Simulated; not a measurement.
Geometry relaxation of SnO

- system: SnO (Pm-3m, 2 atoms in the cell)
- method: DFT PBE, scalar-relativistic, plane waves, PAW, no spin polarisation

The structure was made by a generator, so it may or may not be a known phase. Figures and captions count atoms from 1; the log counts them from 0 in places.

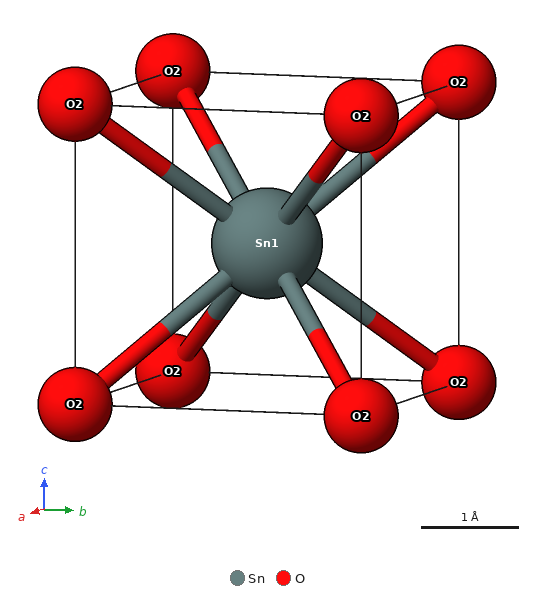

Figure 1. The input geometry (ball-and-stick view of the cell of the calculation, seen slightly off an axis; atoms are numbered from 1 in the order of the input). Near neighbours in the crystal (not all of them lie inside the picture): Sn has 8 O at 2.72 Å; O has 8 Sn at 2.72 Å.

## Input file
```yaml
crystal:
  lattice:
    - [3.1385375338, 0.0, 0.0]
    - [0.0, 3.1385375338, 0.0]
    - [0.0, 0.0, 3.1385375338]
  atoms:
    - { symbol: Sn, position: [0.5, 0.5, 0.5] }
    - { symbol: O, position: [0.0, 0.0, 0.0] }
basis:
  ecutwfc: 420
kpoints:
  mp_grid: { grid: [12, 12, 12] }
hamiltonian:
  xc: pbe
scf:
  occupations: { method: gaussian, width: 0.02 }
output:
  forces: true
  stress: true
  eigenvalues: true
  write_density: true
  write_potential: true
  elf: true
  volumetric_format: npy
relax:
  adjacent_minimum: "off"
  f_tol: 0.01
  max_steps: 80
  cell: { stress_tol: 0.05 }
```

Command:
```bash
dft run input.yaml --threads 1 --pin off --max-ram 2048MiB --backend cpu --events-out ev --progress --plain --runs-dir out
```

## The program's output
```
Engine: dft, x86_64-unknown-linux-gnu
Pseudopotentials: kind: paw
Pseudopotential: Sn, paw, valence charge 14, recommended cutoff 420 eV (normal), Sn.paw
Pseudopotential: O, paw, valence charge 6, recommended cutoff 420 eV (normal), O.paw
Functional definition: PBE
  parameter kappa = 0.804
  parameter beta = 0.06672455060314922
  exchange = pbe_x(kappa = kappa, mu = beta*pi^2/3)
  correlation = pbe_c(beta = beta)
Crystal: 2 atoms, lattice volume = 30.916 Å³
Basis set: ecut = 420 eV, 619 PW (Γ), exchange–correlation on 48×48×48 points (8 copies of the dense FFT grid, shifted against one another)
Bands: 14, of which v1, the nominal top of the filled ones, is band 10 counted from 1 (9 counted from 0)
Symmetry: 48 space group operations
Space group: Pm-3m (ITA 221), of the structure as read, at distance tolerance 3.1e-5 Å
k-points: 84 of 1728
Non-local potential: Sn, projectors of the file, l = 0: 2, l = 1: 2, l = 2: 2, l = 3: 2
Non-local potential: O, projectors of the file, l = 0: 2, l = 1: 2, l = 2: 1
PAW form: soft (Blöchl's): semilocal exchange-correlation on the pseudo side does not see the compensation charge
PAW one-centre angular grid: Sn, 590 points (default); XC on 64 Gauss nodes
PAW one-centre angular grid: O, 110 points (default); XC on 64 Gauss nodes
Initial density: superposition of atomic densities (neutral atoms: chi_scale 0, normalization atom), corrected by the library's trained network
Initial wavefunctions: pseudopotential atomic-orbital guess
Functional: x = pbe(κ = 0.804, μ = 0.2195149727645171), c = pbe(β = 0.06672455060314922)
SCF iter   1: F=—  HF=-6590.164371 eV  |F-HF|=—  |Δ(HF+E_count)|=         —  Δρ=6.21e-3  dr2=1.49e-2  ethr=1.77e-3  ⟨swp⟩=6.0  Hψ=6269  notcnv=0
preconditioner: auto → none  [metal: Δε(μ)=0.009 eV  Ē_g=19.858 eV  σ=0.020 eV  W_gap=0.23  n_scr=6 (ndim 8)  ℏωp=29.9 eV  f_vac=0.000  D(μ)=0.79/eV (n_scr^D=6)  sad-step TF]
SCF iter   2: F=—  HF=-6590.161837 eV  |F-HF|=—  |Δ(HF+E_count)|=   2.53e-3  Δρ=4.24e-3  dr2=7.61e-3  ethr=7.47e-5  ⟨swp⟩=2.0  Hψ=2214  notcnv=0
SCF iter   3: F=—  HF=-6590.160594 eV  |F-HF|=—  |Δ(HF+E_count)|=   1.24e-3  Δρ=1.67e-3  dr2=1.03e-3  ethr=3.80e-5  ⟨swp⟩=2.0  Hψ=1508  notcnv=0
SCF iter   4: F=—  HF=-6590.160367 eV  |F-HF|=—  |Δ(HF+E_count)|=   2.28e-4  Δρ=4.56e-4  dr2=5.63e-5  ethr=5.13e-6  ⟨swp⟩=1.7  Hψ=1345  notcnv=0
SCF iter   5: F=—  HF=-6590.160372 eV  |F-HF|=—  |Δ(HF+E_count)|=   5.89e-6  Δρ=1.92e-4  dr2=1.09e-5  ethr=2.81e-7  ⟨swp⟩=2.0  Hψ=1921  notcnv=0
SCF iter   6: F=—  HF=-6590.160368 eV  |F-HF|=—  |Δ(HF+E_count)|=   4.11e-6  Δρ=4.37e-5  dr2=5.82e-7  ethr=5.44e-8  ⟨swp⟩=2.0  Hψ=1598  notcnv=0
SCF iter   7: F=-6590.160368 eV  HF=-6590.160368 eV  |F-HF|=1.08e-8  |Δ(HF+E_count)|=   1.68e-7  Δρ=6.28e-6  dr2=1.12e-8  ethr=5.00e-10  ⟨swp⟩=8.6  Hψ=7914  notcnv=0
SCF 1 converged in 7 iterations: F = -6590.160368 eV  dr2 = 1.12e-8
  greatest PAW one-centre occupation: 0.993 electrons in one spin orbital (limit 2), on the Sn atom at site 0 (counted from 0), in its partial waves of l = 2
relax step   1: F+E_penalty+E_count = -6590.16036814 eV  Δ(F+E_penalty+E_count) = +0.000e0 eV  max|allowed force component| = 8.152e-30 eV/Å  Δτ_max = 0.0000 Å  P = -0.667 GPa  Ω = 30.916 Å³  (7 SCF iters, dr2 threshold 1.00e-7 eV, accepted)
Crystal: 2 atoms, lattice volume = 30.439 Å³
Initial density: handed on by an earlier stage of this run
Initial wavefunctions: those handed on with the density
iter 1 solved again at ethr=2.95e-7 eV; its pass at ethr=3.10e-3 eV (dr2=5.89e-5 eV) is discarded
SCF iter   1: F=—  HF=-6590.161387 eV  |F-HF|=—  |Δ(HF+E_count)|=         —  Δρ=5.04e-4  dr2=5.63e-5  ethr=2.95e-7  ⟨swp⟩=2.1  Hψ=8415  notcnv=0
preconditioner: auto → none  [insulator: Δε(μ)=0.045 eV  Ē_g=19.960 eV  σ=0.020 eV  W_gap=0.74  n_scr=6 (ndim 8)  ℏωp=30.1 eV  f_vac=0.000  D(μ)=0.33/eV (n_scr^D=0)  ε∞_Penn≈3.3]
SCF iter   2: F=—  HF=-6590.161383 eV  |F-HF|=—  |Δ(HF+E_count)|=   4.28e-6  Δρ=1.99e-4  dr2=7.67e-6  ethr=2.81e-7  ⟨swp⟩=2.8  Hψ=2023  notcnv=0
SCF iter   3: F=—  HF=-6590.161385 eV  |F-HF|=—  |Δ(HF+E_count)|=   1.72e-6  Δρ=3.35e-5  dr2=2.49e-7  ethr=3.83e-8  ⟨swp⟩=2.0  Hψ=1586  notcnv=0
iter 4 did not close the SCF: its close was put off for the readings that it lacked (scf_convergence_deferred on its scf_iter line)
SCF iter   4: F=-6590.161385 eV  HF=-6590.161385 eV  |F-HF|=8.10e-9  |Δ(HF+E_count)|=   2.13e-7  Δρ=8.28e-6  dr2=1.53e-8  ethr=1.24e-9  ⟨swp⟩=3.0  Hψ=2096  notcnv=0
iter 5 did not close the SCF: its close was put off for the readings that it lacked (scf_convergence_deferred on its scf_iter line)
SCF iter   5: F=-6590.161385 eV  HF=-6590.161385 eV  |F-HF|=2.18e-10  |Δ(HF+E_count)|=   1.27e-8  Δρ=1.24e-6  dr2=5.43e-10  ethr=7.65e-11  ⟨swp⟩=2.0  Hψ=1505  notcnv=0
SCF iter   6: F=-6590.161385 eV  HF=-6590.161385 eV  |F-HF|=2.73e-12  |Δ(HF+E_count)|=  1.00e-11  Δρ=7.48e-8  dr2=7.85e-13  ethr=2.72e-12  ⟨swp⟩=4.3  Hψ=5084  notcnv=0
SCF 2 converged in 6 iterations: F = -6590.161385 eV  dr2 = 7.85e-13
relax step   2: F+E_penalty+E_count = -6590.16138509 eV  Δ(F+E_penalty+E_count) = -1.017e-3 eV  max|allowed force component| = 3.471e-29 eV/Å  Δτ_max = 0.0000 Å  P = +0.947 GPa  Ω = 30.439 Å³  energy of the carried Pulay correction = +1.393e-3 eV  (6 SCF iters, dr2 threshold 2.00e-7 eV, rejected (line search))
Crystal: 2 atoms, lattice volume = 30.717 Å³
iter 1 solved again at ethr=1.61e-7 eV; its pass at ethr=3.10e-3 eV (dr2=3.22e-5 eV) is discarded
SCF iter   1: F=—  HF=-6590.161373 eV  |F-HF|=—  |Δ(HF+E_count)|=         —  Δρ=3.08e-4  dr2=2.07e-5  ethr=1.61e-7  ⟨swp⟩=2.1  Hψ=8029  notcnv=0
preconditioner: auto → none  [insulator: Δε(μ)=0.029 eV  Ē_g=19.902 eV  σ=0.020 eV  W_gap=0.63  n_scr=6 (ndim 8)  ℏωp=30.0 eV  f_vac=0.000  D(μ)=0.46/eV (n_scr^D=0)  ε∞_Penn≈3.3]
SCF iter   2: F=—  HF=-6590.161373 eV  |F-HF|=—  |Δ(HF+E_count)|=   7.93e-7  Δρ=1.20e-4  dr2=2.72e-6  ethr=1.03e-7  ⟨swp⟩=3.0  Hψ=2021  notcnv=0
SCF iter   3: F=—  HF=-6590.161372 eV  |F-HF|=—  |Δ(HF+E_count)|=   1.72e-6  Δρ=2.06e-5  dr2=9.38e-8  ethr=1.36e-8  ⟨swp⟩=2.0  Hψ=1586  notcnv=0
SCF iter   4: F=—  HF=-6590.161372 eV  |F-HF|=—  |Δ(HF+E_count)|=   7.26e-7  Δρ=5.22e-6  dr2=5.91e-9  ethr=4.69e-10  ⟨swp⟩=3.0  Hψ=2102  notcnv=0
SCF iter   5: F=—  HF=-6590.161372 eV  |F-HF|=—  |Δ(HF+E_count)|=   5.10e-9  Δρ=7.61e-7  dr2=2.45e-10  ethr=2.96e-11  ⟨swp⟩=2.0  Hψ=1505  notcnv=0
SCF iter   6: F=-6590.161372 eV  HF=-6590.161372 eV  |F-HF|=3.64e-12  |Δ(HF+E_count)|=  1.64e-11  Δρ=4.34e-8  dr2=2.83e-13  ethr=1.00e-12  ⟨swp⟩=5.6  Hψ=4543  notcnv=0
SCF 3 converged in 6 iterations: F = -6590.161372 eV  dr2 = 2.83e-13
relax step   3: F+E_penalty+E_count = -6590.16137231 eV  Δ(F+E_penalty+E_count) = -1.004e-3 eV  max|allowed force component| = 1.660e-30 eV/Å  Δτ_max = 0.0000 Å  P = -0.014 GPa  Ω = 30.717 Å³  energy of the carried Pulay correction = +5.782e-4 eV  (6 SCF iters, accepted)
Initial wavefunctions: pseudopotential atomic-orbital guess (no wavefunctions were taken with the density)
iter 1 solved again at ethr=1.15e-7 eV; its pass at ethr=3.10e-3 eV (dr2=2.30e-5 eV) is discarded
SCF iter   1: F=—  HF=-6590.160829 eV  |F-HF|=—  |Δ(HF+E_count)|=         —  Δρ=4.29e-5  dr2=9.03e-8  ethr=1.15e-7  ⟨swp⟩=3.0  Hψ=9437  notcnv=0
preconditioner: auto → none  [insulator: Δε(μ)=0.029 eV  Ē_g=19.904 eV  σ=0.020 eV  W_gap=0.63  n_scr=6 (ndim 8)  ℏωp=30.0 eV  f_vac=0.000  D(μ)=0.47/eV (n_scr^D=0)  ε∞_Penn≈3.3]
SCF iter   2: F=—  HF=-6590.160833 eV  |F-HF|=—  |Δ(HF+E_count)|=   3.97e-6  Δρ=1.97e-5  dr2=1.43e-8  ethr=4.52e-10  ⟨swp⟩=2.0  Hψ=1599  notcnv=0
SCF iter   3: F=—  HF=-6590.160833 eV  |F-HF|=—  |Δ(HF+E_count)|=   3.89e-8  Δρ=2.50e-6  dr2=3.38e-10  ethr=7.13e-11  ⟨swp⟩=2.0  Hψ=1606  notcnv=0
SCF iter   4: F=—  HF=-6590.160833 eV  |F-HF|=—  |Δ(HF+E_count)|=  8.59e-10  Δρ=4.01e-7  dr2=2.94e-11  ethr=1.69e-12  ⟨swp⟩=2.0  Hψ=2019  notcnv=0
iter 5 did not close the SCF: its close was put off for the readings that it lacked (scf_convergence_deferred on its scf_iter line)
SCF iter   5: F=-6590.160833 eV  HF=-6590.160833 eV  |F-HF|=3.64e-12  |Δ(HF+E_count)|=  3.64e-12  Δρ=9.92e-8  dr2=1.85e-12  ethr=1.00e-12  ⟨swp⟩=2.0  Hψ=1619  notcnv=0
SCF iter   6: F=-6590.160833 eV  HF=-6590.160833 eV  |F-HF|=0.00e0  |Δ(HF+E_count)|=  2.73e-12  Δρ=9.02e-9  dr2=1.64e-14  ethr=1.00e-12  ⟨swp⟩=3.8  Hψ=4092  notcnv=0
SCF 4 converged in 6 iterations: F = -6590.160833 eV  dr2 = 1.64e-14
relax step   4: F+E_penalty+E_count = -6590.16083267 eV  Δ(F+E_penalty+E_count) = +5.396e-4 eV  max|allowed force component| = 3.139e-30 eV/Å  Δτ_max = 0.0000 Å  P = -0.046 GPa  Ω = 30.717 Å³  stress off target by 4.55e-2 GPa  SCF on the basis re-selected at this cell (its energy is not comparable with the rows above)  (6 SCF iters)
```

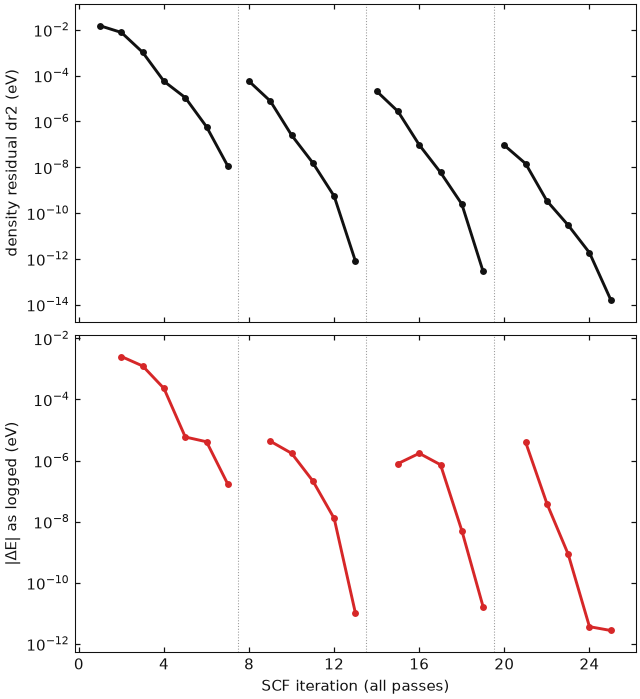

Figure 2. Convergence of the self-consistent field: density residual dr2 and size of the energy change against the SCF iteration. The dotted lines part the SCF passes of the relaxation: geometry steps, rejected trials and re-solves on a re-selected basis. The passes take 7, 6, 6 and 6 iterations.

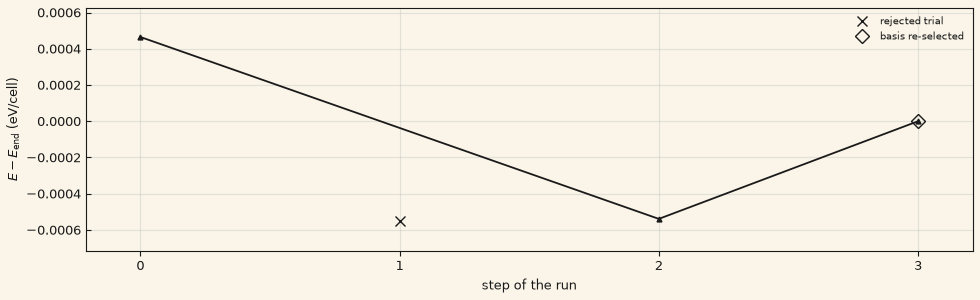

Figure 3. Progress of the relaxation, step by step (the first geometry is step 0 here and step 1 in the log). The atoms keep their places relative to the cell (all moves are under 0.005 Å). Cell: a = b = c 3.139 → 3.132 Å (−0.2 %). Volume −0.6 %. Among the contacts that change: Sn1–O2 2.718 → 2.712 Å. The space group stays Pm-3m (No. 221). After 2 geometry steps the energy has fallen by 1.0 meV per cell of the calculation. All forces vanish by symmetry, so only the cell relaxes. The pressure goes from −0.67 to −0.05 GPa. The line search rejected the trial step at point 1 (counted from 0) and went back. A last SCF at the same geometry on a re-selected plane-wave basis shifts the energy by +0.5 meV per cell of the calculation. (Atoms are counted from 1 in the order of the input.)

```
basis re-selected at this cell: Δ(F+E_penalty+E_count) = +5.396e-4 eV, ΔP = -0.031 GPa vs the last step (what re-selecting the basis moved, of the pressure what is left beyond the Pulay correction that the steps carried, after the strain that the cell walked since its last selection, with what the two solves' SCF thresholds leave and, on support functions, any second-order correction that the steps lacked; it is no measure of the basis error at this ecutwfc). This SCF's stress stands 4.55e-2 GPa from its target on what of the cell is left free (relax.cell.stress_tol is 5.00e-2 GPa) and its largest allowed force component is 3.14e-30 eV/Å (relax.f_tol is 1.00e-2 eV/Å): within both
SCF converged after 6 iterations
Free energy (F): -6590.160833 eV
Harris-Foulkes:  -6590.160833 eV  (|F-HF|=0.00e0)
Internal energy: -6590.160739 eV  (E = F + TS)
E sigma→0 (E₀):  -6590.160786 eV
Entropy (-TS):   -0.000093 eV (-0.047 meV/atom)
Fermi energy:    11.364699 eV
--- Per-component energies (eV) ---
  E_band       = -53.359899
  E_kinetic    = 357.607806
  E_local      = -934.346733  (includes V_loc(G=0)·N_el)
  E_nonlocal   = 15.005364
  E_hartree    = 541.189568
  E_xc         = -457.365653
  E_vxc        = -191.021105  (∫ρ·V_xc dr)
  E_paw        = -4289.235934  (= ΣΔE_a)
  E_vpaw       = -382.986701  (= ΣTr[D̂ρ^β])
  E_aug_tail   = 0.002330  (compensation charges beyond the density's cutoff)
  E_ewald      = -1823.017486
  E_smearing   = -0.000093  (= −TS)
  E_closure    = 0.000000  (closes the sum)
  Σ components = -6590.160833   (vs F -6590.160833, Δ=0.00e0)
--- Forces (eV/Å), atoms counted from 1 ---
  atom   1  Sn     0.00000000    -0.00000000    -0.00000000
  atom   2  O      0.00000000    -0.00000000     0.00000000
  max |Σ_I F_I| component: 6.34e-30 eV/Å
--- Stress (GPa, compression-positive) ---
       -0.045546      -0.000000      -0.000000
       -0.000000      -0.045546       0.000000
       -0.000000       0.000000      -0.045546
  P = ⅓ Tr σ = -0.0455 GPa (-0.455 kbar)
--- Band table (eV; the first three rows and the last of 84) ---
  k-point 0: bands = ["-10.4764", "-10.4764", "-10.1288", "-10.1288", "-10.1288", "-6.6390", "3.7834", "8.8197", "8.8197", "8.8197", "19.1943", "19.1943", "19.1943", "19.2903"]
  k-point 1: bands = ["-10.4754", "-10.4596", "-10.1346", "-10.1346", "-10.1283", "-6.5992", "3.7049", "8.8357", "8.8646", "8.8646", "17.6623", "19.1550", "19.1550", "19.3731"]
  k-point 2: bands = ["-10.4726", "-10.4136", "-10.1506", "-10.1506", "-10.1270", "-6.4870", "3.4832", "8.9094", "8.9894", "8.9894", "16.1091", "19.0358", "19.0358", "19.6220"]
  k-point 83: bands = ["-10.3166", "-10.3166", "-10.3166", "-10.0547", "-10.0547", "-5.3132", "8.0330", "8.0330", "8.0330", "9.8590", "11.2746", "11.2746", "11.2746", "23.5251"]
--- Relaxed structure (3 steps of the walk, 2 accepted, 1 SCFs on fresh bases) ---
  F+E_penalty+E_count = -6590.16083267 eV   max|allowed force component| = 3.139e-30 eV/Å   (the final SCF, on the basis selected at the relaxed cell)
  cell:  # Å, volume = 30.7169 Å³
    - [3.131787236106408, -1.9259299443872356e-34, 1.2839532962581572e-34]
    - [-1.9259299443872356e-34, 3.131787236106408, 0.0]
    - [0.0, 0.0, 3.131787236106408]
  atoms:
    - { symbol: Sn, position: [0.5, 0.5, 0.5] }
    - { symbol: O, position: [5.813559200019463e-48, -8.720338800029195e-49, 2.3254236800077852e-48] }
```

## Trajectory as extended XYZ (Å, eV, eV/Å), 4 frames, from step=1 to step=4
```
2
Lattice="3.1385 0.0000 0.0000 0.0000 3.1385 0.0000 0.0000 0.0000 3.1385" Properties=species:S:1:pos:R:3:forces:R:3 step=1 energy=-6590.16037 pressure_GPa=-0.67
Sn    1.5693    1.5693    1.5693    0.0000   0.0000   0.0000
O     0.0000    0.0000    0.0000    0.0000   0.0000   0.0000
2
Lattice="3.1223 0.0000 0.0000 0.0000 3.1223 0.0000 0.0000 0.0000 3.1223" Properties=species:S:1:pos:R:3:forces:R:3 step=2 energy=-6590.16139 pressure_GPa=0.95 accepted=F
Sn    1.5612    1.5612    1.5612    0.0000   0.0000   0.0000
O     0.0000    0.0000    0.0000    0.0000   0.0000   0.0000
2
Lattice="3.1318 0.0000 0.0000 0.0000 3.1318 0.0000 0.0000 0.0000 3.1318" Properties=species:S:1:pos:R:3:forces:R:3 step=3 energy=-6590.16137 pressure_GPa=-0.01
Sn    1.5659    1.5659    1.5659    0.0000   0.0000   0.0000
O     0.0000    0.0000    0.0000    0.0000   0.0000   0.0000
2
Lattice="3.1318 0.0000 0.0000 0.0000 3.1318 0.0000 0.0000 0.0000 3.1318" Properties=species:S:1:pos:R:3:forces:R:3 step=4 energy=-6590.16083 pressure_GPa=-0.05
Sn    1.5659    1.5659    1.5659    0.0000   0.0000   0.0000
O     0.0000    0.0000    0.0000    0.0000   0.0000   0.0000
```

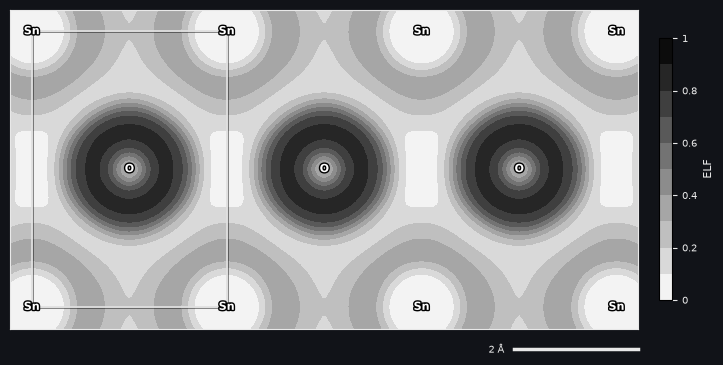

Figure 4. Electron localisation function on the (011̄) plane of the conventional cell. Atoms in the plane: Sn and O. The fields are those of the smooth PAW valence density.

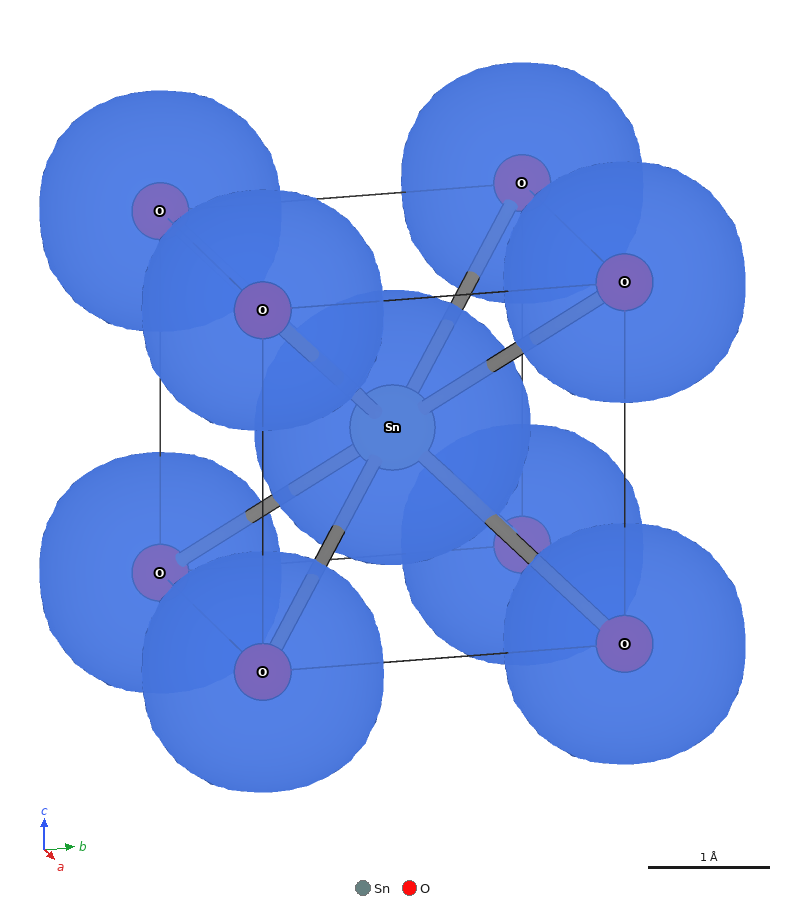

Figure 5. Isosurface of the valence electron density at 0.3 e/Å³ (blue), seen slightly off an axis. Sticks mark near contacts. The outline is the cell set on symmetry axes. At this value the density breaks into separate islands; it holds about 85 % of the electrons treated as valence (semicore included). It is pinched off along the Sn–O (2.71 Å) contacts. On the grid the lowest density along these lines, outside the cores, is 0.2 e/Å³ (Sn–O, 2.71 Å).

## Results in brief

```tsv
quantity	value
outcome	converged
space group (tolerance 0.01 Å)	Pm-3m (221)
electrons treated	20
free energy	−6590.1608 eV
Fermi energy	11.365 eV
gap on the k-point mesh	none (metallic)
pressure	−0.05 GPa
final volume	30.72 Å³
largest force (length of the vector) at the end	under 0.001 eV/Å
final cell	a = 3.132 Å, b = 3.132 Å, c = 3.132 Å, α = 90.00°, β = 90.00°, γ = 90.00°
hardware	1 thread of Intel Xeon (Sapphire Rapids), 64 GiB of memory available, shared host
wall time	8.4 s
peak memory	0.39 GiB
```
